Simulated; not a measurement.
# Al3N4: single-point calculation

- system: Al3N4 (R-3m, 7 atoms in the cell)
- method: DFT PBE, scalar-relativistic, plane waves, PAW, no spin polarisation

The structure was made by swapping elements on the sites of another compound; it need not be a known phase. It belongs to a series of runs on one base structure; here: anti-Sn4As3 type (R-3m, No. 166). Figures and captions count atoms from 1; the log counts them from 0 in places.

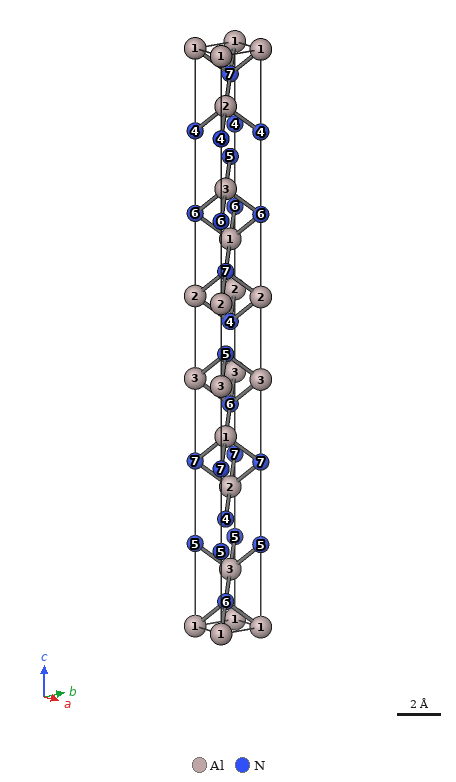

Figure 1. The structure (ball-and-stick view of the cell 3 times as large as that of the calculation, set on its symmetry axes, seen slightly off an axis; atoms are numbered from 1 in the order of the input).

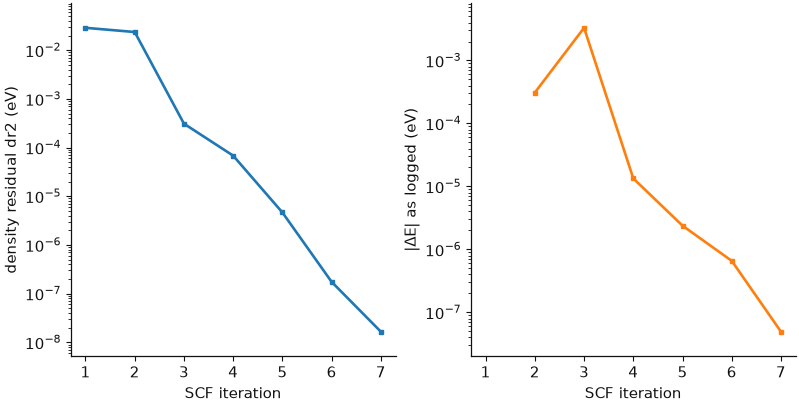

Figure 2. Convergence of the self-consistent field: density residual dr2 and size of the energy change against the SCF iteration. The residual falls at every step.

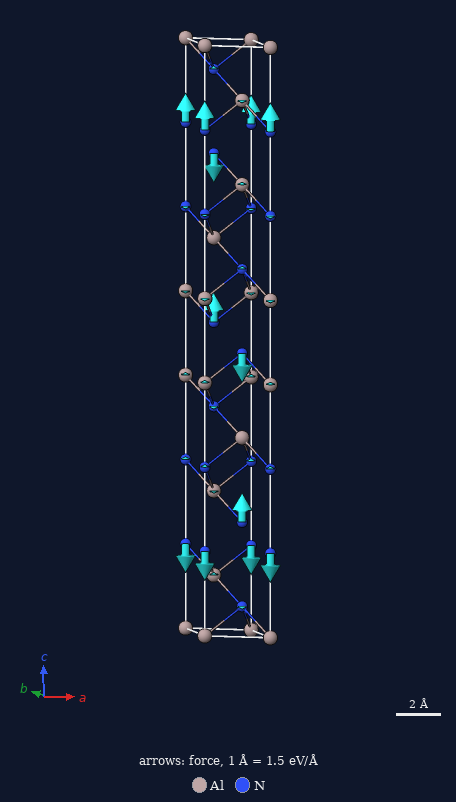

Figure 3. Forces on the atoms as teal arrows (ball-and-stick view of the cell 3 times as large as that of the calculation, set on its symmetry axes, seen slightly off an axis). The largest act on N4, N5 (2.08 eV/Å). Atoms are counted from 1 in the order of the input and aren't labelled in the picture. The geometry is not a stationary point of this energy.

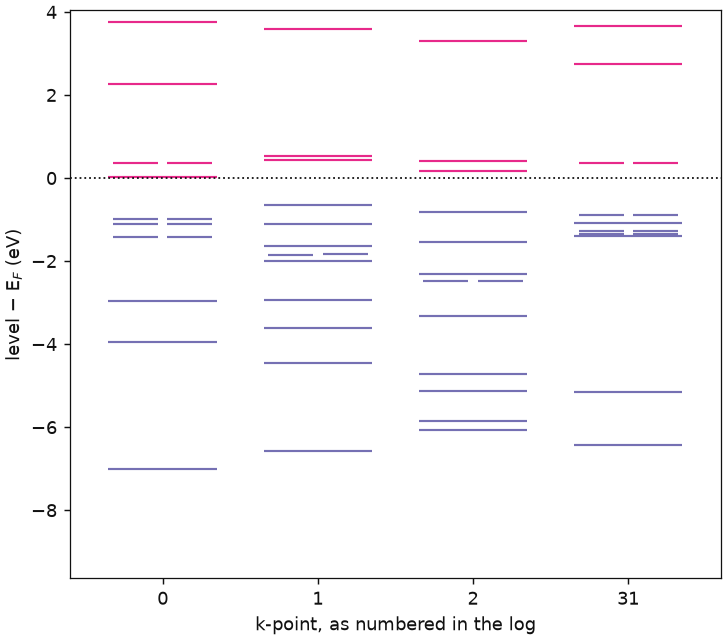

Figure 4. Kohn–Sham levels near the Fermi level (dotted) at the few k-points that the log prints; levels within 0.02 eV of each other stand side by side. The system is metallic on the full mesh.

The input that produced these results follows, with the program's output.

Input
```yaml
crystal:
  lattice:
    - [1.5587658482, 0.8999538821, 9.1621087903]
    - [-1.5587658482, 0.8999538821, 9.1621087903]
    - [0.0, -1.7999077641, 9.1621087903]
  atoms:
    - { symbol: Al, position: [0.0, 0.0, 0.0] }
    - { symbol: Al, position: [0.5714, 0.5714, 0.5714] }
    - { symbol: Al, position: [0.4286, 0.4286, 0.4286] }
    - { symbol: "N", position: [0.8571, 0.8571, 0.8571] }
    - { symbol: "N", position: [0.1429, 0.1429, 0.1429] }
    - { symbol: "N", position: [0.7143, 0.7143, 0.7143] }
    - { symbol: "N", position: [0.2857, 0.2857, 0.2857] }
basis:
  ecutwfc: 420
kpoints:
  mp_grid: { grid: [6, 6, 6] }
hamiltonian:
  xc: pbe
scf:
  occupations: { method: gaussian, width: 0.1 }
  lower_state_search: "off"
output:
  forces: true
  stress: true
  eigenvalues: true
```

Command:
```bash
dft run input.yaml --threads 1 --pin off --max-ram 2560MiB --backend cpu --events-out ev --progress --plain --runs-dir out
```

Output
```
basis.fft_grid_basis auto: the FFT boxes are laid along the combinations [[1, 0, -1], [0, 1, -1], [0, 0, 1]] of the cell's own vectors, 3.118, 3.118 and 9.337 Å long. The dense box has 24×24×64 points. Along the cell's own vectors, as sized, it would have 64×64×64, 7.11 times as many. Of the 12 symmetry operations that the crystal satisfies within crystal.symmetry.tolerance (time reversal apart; of a slab, those that keep its plane) the dense box along the cell's own vectors carries 12, and the one as laid loses 8 of those. basis.fft_grid_basis: typed keeps the cell's own vectors: state it where this run's energies or levels are differenced outside the engine with another run's, or held beside a run that keeps those vectors.
Engine: dft, aarch64-unknown-linux-gnu
Pseudopotentials: kind: paw
Pseudopotential: Al, paw, valence charge 3, recommended cutoff 420 eV (normal), Al.paw
Pseudopotential: N, paw, valence charge 5, recommended cutoff 420 eV (normal), N.paw
Functional definition: PBE
  parameter kappa = 0.804
  parameter beta = 0.06672455060314922
  exchange = pbe_x(kappa = kappa, mu = beta*pi^2/3)
  correlation = pbe_c(beta = beta)
Crystal: 7 atoms, lattice volume = 77.117 Å³
Basis set: ecut = 420 eV, 1501 PW (Γ), FFT grids on a1−a3, a2−a3, a3, exchange–correlation on 48×48×128 points (8 copies of the dense FFT grid, shifted against one another)
Bands: 22, of which v1, the nominal top of the filled ones, is band 15 counted from 1 (14 counted from 0)
Symmetry: 12 space group operations
Space group: R-3m (ITA 166), of the structure as read, at distance tolerance 4.3e-5 Å
k-points: 32 of 216
Non-local potential: Al, projectors of the file, l = 0: 2, l = 1: 2, l = 2: 1
Non-local potential: N, projectors of the file, l = 0: 2, l = 1: 2, l = 2: 1
PAW form: soft (Blöchl's): semilocal exchange-correlation on the pseudo side does not see the compensation charge
PAW one-centre angular grid: Al, 110 points (default); XC on 64 Gauss nodes
PAW one-centre angular grid: N, 110 points (default); XC on 64 Gauss nodes
Initial density: superposition of atomic densities (neutral atoms: chi_scale 0, normalization atom), corrected by the library's trained network
Initial wavefunctions: pseudopotential atomic-orbital guess
Functional: x = pbe(κ = 0.804, μ = 0.2195149727645171), c = pbe(β = 0.06672455060314922)
SCF iter   1: F=—  HF=-3147.125893 eV  |F-HF|=—  |Δ(HF+E_count)|=         —  Δρ=4.31e-3  dr2=2.88e-2  ethr=1.77e-3  ⟨swp⟩=6.2  Hψ=3767  notcnv=0  defer=16
preconditioner: auto → none  [metal: Δε(μ)=0.087 eV  Ē_g=10.965 eV  σ=0.100 eV  W_gap=0.39  n_scr=6 (ndim 8)  ℏωp=22.8 eV  f_vac=0.000  D(μ)=2.05/eV (n_scr^D=6)  sad-step TF]
SCF iter   2: F=—  HF=-3147.125584 eV  |F-HF|=—  |Δ(HF+E_count)|=   3.09e-4  Δρ=2.87e-3  dr2=2.36e-2  ethr=9.92e-5  ⟨swp⟩=1.0  Hψ=960  notcnv=0  defer=19
SCF iter   3: F=—  HF=-3147.122287 eV  |F-HF|=—  |Δ(HF+E_count)|=   3.30e-3  Δρ=6.42e-4  dr2=3.09e-4  ethr=8.14e-5  ⟨swp⟩=1.4  Hψ=680  notcnv=0  defer=19
SCF iter   4: F=—  HF=-3147.122274 eV  |F-HF|=—  |Δ(HF+E_count)|=   1.34e-5  Δρ=2.44e-4  dr2=6.81e-5  ethr=1.07e-6  ⟨swp⟩=2.0  Hψ=1016  notcnv=0  defer=19
SCF iter   5: F=—  HF=-3147.122276 eV  |F-HF|=—  |Δ(HF+E_count)|=   2.38e-6  Δρ=6.60e-5  dr2=4.64e-6  ethr=2.35e-7  ⟨swp⟩=2.2  Hψ=981  notcnv=0  defer=19
SCF iter   6: F=—  HF=-3147.122275 eV  |F-HF|=—  |Δ(HF+E_count)|=   6.58e-7  Δρ=1.68e-5  dr2=1.74e-7  ethr=1.60e-8  ⟨swp⟩=2.1  Hψ=942  notcnv=0  defer=20
SCF iter   7: F=-3147.122275 eV  HF=-3147.122275 eV  |F-HF|=1.83e-9  |Δ(HF+E_count)|=   4.94e-8  Δρ=5.36e-6  dr2=1.65e-8  ethr=3.45e-10  ⟨swp⟩=9.3  Hψ=3304  notcnv=0
SCF 1 converged in 7 iterations: F = -3147.122275 eV  dr2 = 1.65e-8
  greatest PAW one-centre occupation: 0.824 electrons in one spin orbital (limit 2), on the N atom at site 4 (counted from 0), in its partial waves of l = 0
SCF converged after 7 iterations
Free energy (F): -3147.122275 eV
Harris-Foulkes:  -3147.122275 eV  (|F-HF|=1.83e-9)
Internal energy: -3147.111422 eV  (E = F + TS)
E sigma→0 (E₀):  -3147.116849 eV
Entropy (-TS):   -0.010853 eV (-1.550 meV/atom)
Fermi energy:    7.596751 eV
--- Per-component energies (eV) ---
  E_band       = 40.111947
  E_kinetic    = 565.960381
  E_local      = -788.102002  (includes V_loc(G=0)·N_el)
  E_nonlocal   = 208.144253
  E_hartree    = 259.534574
  E_xc         = -353.289984
  E_vxc        = -384.420939  (∫ρ·V_xc dr)
  E_paw        = -1904.816503  (= ΣΔE_a)
  E_vpaw       = -80.537605  (= ΣTr[D̂ρ^β])
  E_aug_tail   = 0.000341  (compensation charges beyond the density's cutoff)
  E_ewald      = -1134.542482
  E_smearing   = -0.010853  (= −TS)
  E_closure    = 0.000000  (closes the sum)
  Σ components = -3147.122275   (vs F -3147.122275, Δ=0.00e0)
--- Forces (eV/Å), atoms counted from 1 ---
  atom   1  Al    -0.00000000     0.00000000     0.00000000
  atom   2  Al     0.00000000    -0.00000000    -0.21135564
  atom   3  Al     0.00000000     0.00000000     0.21135564
  atom   4  N      0.00000000     0.00000000     2.08222286
  atom   5  N     -0.00000000    -0.00000000    -2.08222286
  atom   6  N      0.00000000    -0.00000000    -0.22784116
  atom   7  N      0.00000000     0.00000000     0.22784116
  max |Σ_I F_I| component: 5.55e-17 eV/Å
--- Stress (GPa, compression-positive) ---
      -28.090537       0.000000      -0.000000
        0.000000     -28.090537      -0.000000
        0.000000      -0.000000     -38.174961
  P = ⅓ Tr σ = -31.4520 GPa (-314.520 kbar)
--- Band table (eV; the first three rows and the last of 32) ---
  k-point 0: bands = ["-8.5590", "-7.6602", "-7.2762", "-4.7140", "0.5936", "3.6592", "4.6296", "6.1778", "6.1778", "6.4858", "6.4858", "6.6206", "6.6206", "7.6329", "7.9539", "7.9539", "9.8593", "11.3591", "13.1303", "14.4001", "15.9076", "16.4776"]
  k-point 1: bands = ["-8.1843", "-7.3606", "-6.9508", "-4.6250", "1.0249", "3.1309", "3.9966", "4.6538", "5.6097", "5.7425", "5.7569", "5.9718", "6.4839", "6.9555", "8.0391", "8.1193", "11.1860", "12.2962", "13.5654", "14.1312", "15.0057", "15.6762"]
  k-point 2: bands = ["-7.1814", "-6.5960", "-6.2020", "-4.6399", "1.5352", "1.7483", "2.4782", "2.8683", "4.2773", "5.1220", "5.1285", "5.2795", "6.0659", "6.7683", "7.7564", "7.9980", "10.8921", "11.9661", "13.3351", "13.7791", "14.2748", "15.3473"]
  k-point 31: bands = ["-8.3387", "-8.1980", "-6.8174", "-4.9289", "1.1604", "2.4384", "6.2127", "6.2547", "6.2547", "6.3243", "6.3243", "6.5163", "6.7116", "6.7116", "7.9471", "7.9471", "10.3382", "11.2501", "12.8577", "14.5849", "15.7607", "16.3820"]
```

Key numbers

```tsv
quantity	value
outcome	converged
space group (tolerance 0.01 Å)	R-3m (166)
electrons treated	29
free energy	−3147.1223 eV
Fermi energy	7.597 eV
gap on the k-point mesh	none (metallic)
pressure	−31.45 GPa
largest force (length of the vector)	2.082 eV/Å
hardware	1 thread of Arm Neoverse V2, 128 GiB of memory available, shared host
wall time	3 s
peak memory	0.33 GiB
```

The cell holds an odd number of electrons but the run has no spin polarisation. The cell is under a tension of 31 GPa at this level, so it is not at its volume of zero pressure.
